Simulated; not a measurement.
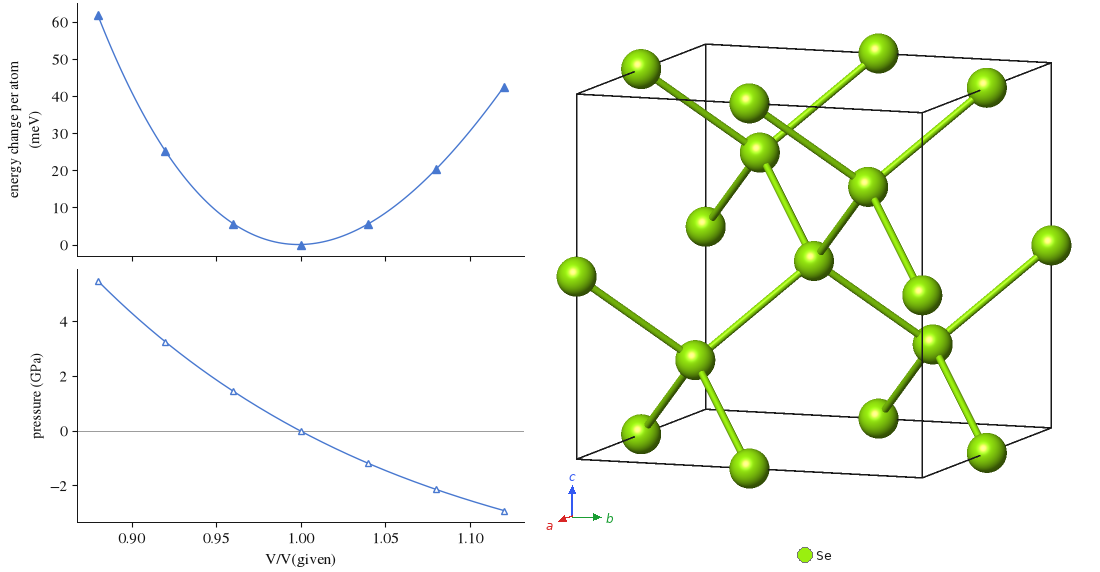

The picture above shows the energy change per atom and pressure against V/V(given) for Se, space group Fd-3m (No. 227). The conventional cell is drawn beside the plot.

Cell as given: a = 4.591 Å, b = 4.591 Å, c = 4.591 Å, α = 60.00°, β = 60.00°, γ = 60.00°; 2 atoms.

Method: plane-wave DFT, scalar-relativistic PAW made under PBE with cores redone for the functional, no dispersion; the given relaxed cell is scaled uniformly, energy at zero smearing counts from the unscaled cell, pressure at the given Fermi-Dirac smearing is positive in compression. Level: BLYP, no spin polarisation.

wave cutoff 420 eV; smearing width 0.1 eV; k mesh 10×10×10.

V(given) is 34.22 Å³/atom.

What equilibrium volume and bulk modulus follow from the curve?

Answer. A third-order Birch–Murnaghan fit gives V0 = 34.17 Å³/atom, B0 = 32.9 GPa and B′ = 4.2.

Read off the course of the pressure.

Answer. It falls from 5.47 GPa at V/V(given) 0.88 to −2.92 GPa at 1.12, and changes sign near 1.00.

Run times: 7 timed runs behind this (BLYP equation of state; inputs of 2 atoms) took 1.3 to 2.1 s of wall time each (median 1.5 s), on 2 threads of Arm Neoverse V2. The hosts were shared, and the program was a development build.
